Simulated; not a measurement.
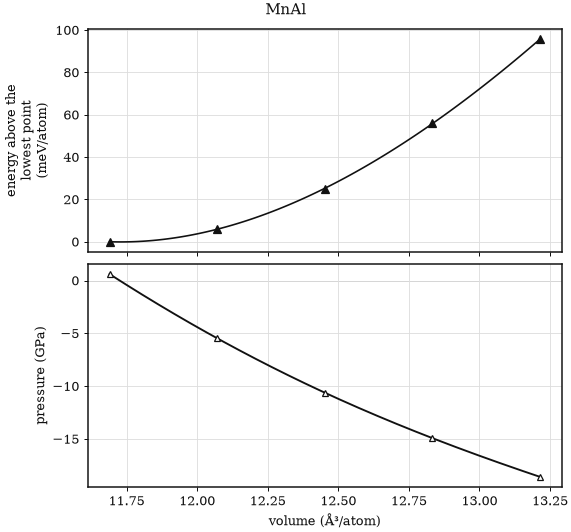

The picture above shows the energy above the lowest point and pressure against volume for MnAl, space group Pm-3m (No. 221) (one of a set of cubic test structures, which need not be the stable phase).

Computed with a development build: equation of state of a cubic crystal from periodic Kohn-Sham density functional theory without spin, third-order Birch-Murnaghan fit to the free energies; pressure corrected for the finite basis. Level: HSE06.

structure type CsCl; atoms in cell 2; space group number 221; lattice centring simple cubic; k mesh 4×4×4; occupation method Fermi–Dirac; occupation width 0.1 eV; wave cutoff 420 eV; datasets soft-1 PAW; density tolerance 1e−07 eV; bands 13; density cutoff ratio 4; search for lower states default; exchange singularity Wigner-Seitz.

Give the values behind the plot as a table.

```csv
volume (Å³/atom),energy above the lowest point (meV/atom),pressure (GPa)
11.69,0.0,0.6
12.07,6.0,-5.5
12.45,25.2,-10.6
12.83,55.9,-14.9
13.21,95.7,-18.6
```

Caveats: coarse k-mesh, values are not converged in k; cubic model structure, not the ambient form; no spin polarisation, a magnetic state may lie lower.
